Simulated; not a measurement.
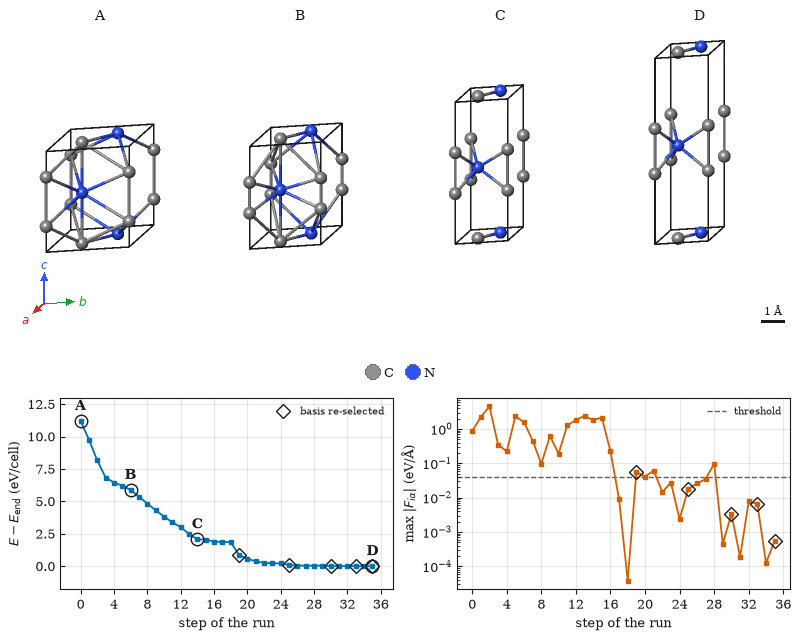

Frames of a relaxation of solid C3N2 (a generated structure, set up in P-6m2) (coarse preliminary run), marked on the history of the run. A ball-and-stick model of the cell of the calculation, seen slightly off an axis.

Computed with an electronic-structure code, DFT PBE, scalar-relativistic, plane waves, PAW.

The input:
```yaml
crystal:
  lattice:
    - [3.73862304, 0.0, 0.0]
    - [-1.86931152, 3.23774252, 0.0]
    - [0.0, 0.0, 4.59089361]
  atoms:
    - { symbol: C, position: [0.0, 0.0, 0.74540001], spin: 1.0 }
    - { symbol: C, position: [0.0, 0.0, 0.25459999], spin: 1.0 }
    - { symbol: C, position: [0.66666667, 0.33333333, 0.0], spin: 1.0 }
    - { symbol: "N", position: [0.66666667, 0.33333333, 0.5], spin: 1.0 }
    - { symbol: "N", position: [0.33333333, 0.66666667, 0.0], spin: 1.0 }
basis:
  ecutwfc: 420
kpoints:
  mp_grid: { grid: [6, 6, 4] }
hamiltonian:
  xc: pbe
scf:
  occupations: { method: gaussian, width: 0.1 }
  lower_state_search: "off"
output:
  forces: true
  stress: true
  eigenvalues: true
  populations: true
magnetization:
  spin_polarized: true
relax:
  adjacent_minimum: "off"
  f_tol: 0.04
  max_steps: 70
  cell: { stress_tol: 0.4 }
```

Command:
```bash
dft run input.yaml --threads 1 --pin off --max-ram 2560MiB --backend cpu --events-out ev --progress --plain --runs-dir out
```

Q: What happens along the run?

A: The largest moves relative to the cell, 1.05 Å, are those of C1 and C2. C2 goes along +c. N stays in place. The volume changes by −23.6 %, with a = b 3.739 → 2.404 Å (−35.7 %), c 4.591 → 8.477 Å (+84.7 %). Some distances before and after: C1–C2 2.338 → 6.414 Å, C3–N4 2.295 → 4.239 Å, C1–C3 2.455 → 3.494 Å, C1–N5 2.455 → 3.494 Å. The space group stays P-6m2 (No. 187). After 30 accepted moves (35 points after the start) the energy has fallen by 11.202 eV per cell of the calculation. The largest force component goes from 0.87 to 0.00055 eV/Å. Pressure: −27.29 GPa at the start and 0.08 GPa at the end. The SCF was repeated 5 times at an unchanged geometry on a basis and grid sized afresh for the cell, which shifted the energy by 1.001 eV per cell of the calculation at most. The program noted that the starting moments weren't kept. The run may lie on a higher electronic state than the lowest, so the end point isn't shown to be the ground-state structure. Cost: 4.4 min on 1 thread of Arm Neoverse V1, on a shared host, peak memory 0.33 GiB. Energy changes below include the shifts from bases selected anew. From step 0 to 6: C atoms move most (0.44 Å), volume −25.3 %, energy −5.326 eV per cell of the calculation. From step 6 to 14: C atoms move most (0.04 Å), volume −24.8 %, energy −3.806 eV per cell of the calculation. From step 14 to 35: C atoms move most (0.19 Å), volume +35.9 %, energy −2.071 eV per cell of the calculation.

```csv
step,"E − E(0), meV/atom","largest force component, eV/Å","pressure, GPa","volume, Å³/atom",note
0,0.00,0.8658,-27.29,11.114,
1,-286.57,2.2345,-24.06,9.580,
2,-609.43,4.5243,-12.98,8.230,
3,-872.22,0.3511,20.45,7.081,
4,-948.97,0.2215,1.42,7.856,
5,-996.45,2.3220,0.69,8.151,
6,-1065.15,1.5957,-7.33,8.307,
7,-1167.39,0.4548,-2.24,8.136,
8,-1274.16,0.0968,1.84,7.942,
9,-1377.49,0.6245,5.70,7.778,
10,-1474.92,0.1910,0.37,7.672,
11,-1561.98,1.2645,4.24,7.402,
13,-1743.06,2.3968,7.59,6.669,
14,-1826.28,1.8178,24.30,6.246,
15,-1830.14,2.1514,-10.23,6.662,
17,-1866.39,0.0089,0.77,6.555,
18,-1866.45,0.0000,0.04,6.567,
19,-2066.75,0.0564,16.29,6.567,"same geometry, new basis"
21,-2164.27,0.0612,7.48,6.984,
22,-2187.10,0.0147,4.07,7.207,
23,-2196.60,0.0273,1.10,7.433,
24,-2197.12,0.0024,0.00,7.541,
26,-2230.20,0.0261,1.52,7.793,
27,-2231.92,0.0344,0.63,8.031,
28,-2230.75,0.0977,-0.37,8.191,
30,-2238.80,0.0033,0.41,8.171,"same geometry, new basis"
31,-2238.87,0.0002,0.24,8.315,
32,-2238.40,0.0077,0.01,8.417,
34,-2239.82,0.0001,0.05,8.487,
35,-2240.41,0.0005,0.08,8.487,"same geometry, new basis"
```
